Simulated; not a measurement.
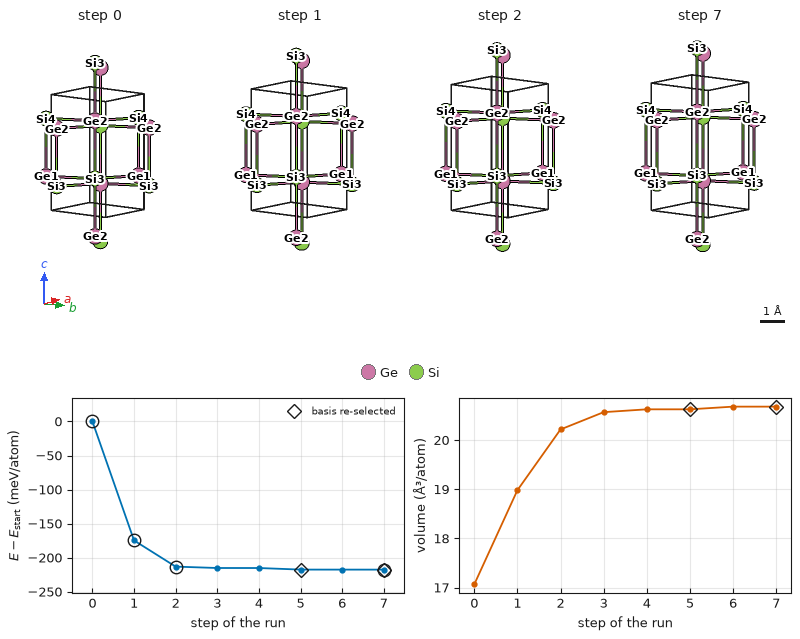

Frames of a relaxation of solid SiGe (built on the h-MgO (five-fold) type), marked on the history of the run. The picture is a ball-and-stick view of the cell of the calculation, seen from a free direction.

These are results of DFT, PBEsol, plane waves, PAW, not measurements. Set-up: plane-wave cutoff 420 eV; k-point mesh 6 × 6 × 4; occupations fermi dirac; smearing width 0.03 eV; no spin polarisation; cell and atoms relaxed; force threshold 0.01 eV/Å; at most 120 steps.

Describe the path.

The energy falls by 217 meV per atom in 5 accepted moves (7 points after the start). All forces vanish by symmetry, so only the cell relaxes. Pressure: 21.75 GPa at the start and 0.01 GPa at the end. At 2 points the geometry stayed and the basis and grid were re-selected for the new cell (energy shift of 2.3 meV per atom at most each time). The atoms keep their places relative to the cell (all moves are under 0.005 Å). The drawn cell changes as follows: a = b 3.980 → 4.179 Å (+5.0 %), c 4.975 → 5.469 Å (+9.9 %); the volume changes by +21.2 %. Among the contacts that change: Ge1–Si4 2.488 → 2.734 Å, Ge1–Si3 2.298 → 2.413 Å. The space group stays P6_3/mmc (No. 194). Cost: 19 s on 2 threads of Intel(R) Xeon(R) Processor @ 2.50GHz (Skylake/Cascade Lake), on a shared host, peak memory 0.41 GiB. Energy changes below include the shifts from bases selected anew. From step 0 to 1: volume +11.2 %, energy −175 meV per atom. From step 1 to 2: volume +6.5 %, energy −38.4 meV per atom. From step 2 to 7: volume +2.3 %, energy −4.4 meV per atom.

```json
{"step": "0", "E − E(0), meV/atom": "0.00", "pressure, GPa": "21.75", "volume, Å³/atom": "17.065", "note": ""}
{"step": "1", "E − E(0), meV/atom": "-174.67", "pressure, GPa": "7.50", "volume, Å³/atom": "18.981", "note": ""}
{"step": "2", "E − E(0), meV/atom": "-213.07", "pressure, GPa": "1.60", "volume, Å³/atom": "20.218", "note": ""}
{"step": "3", "E − E(0), meV/atom": "-215.10", "pressure, GPa": "0.21", "volume, Å³/atom": "20.570", "note": ""}
{"step": "4", "E − E(0), meV/atom": "-215.13", "pressure, GPa": "0.00", "volume, Å³/atom": "20.627", "note": ""}
{"step": "5", "E − E(0), meV/atom": "-217.44", "pressure, GPa": "0.20", "volume, Å³/atom": "20.627", "note": "same geometry, new basis"}
{"step": "6", "E − E(0), meV/atom": "-217.47", "pressure, GPa": "0.01", "volume, Å³/atom": "20.682", "note": ""}
{"step": "7", "E − E(0), meV/atom": "-217.48", "pressure, GPa": "0.01", "volume, Å³/atom": "20.682", "note": "same geometry, new basis"}
```
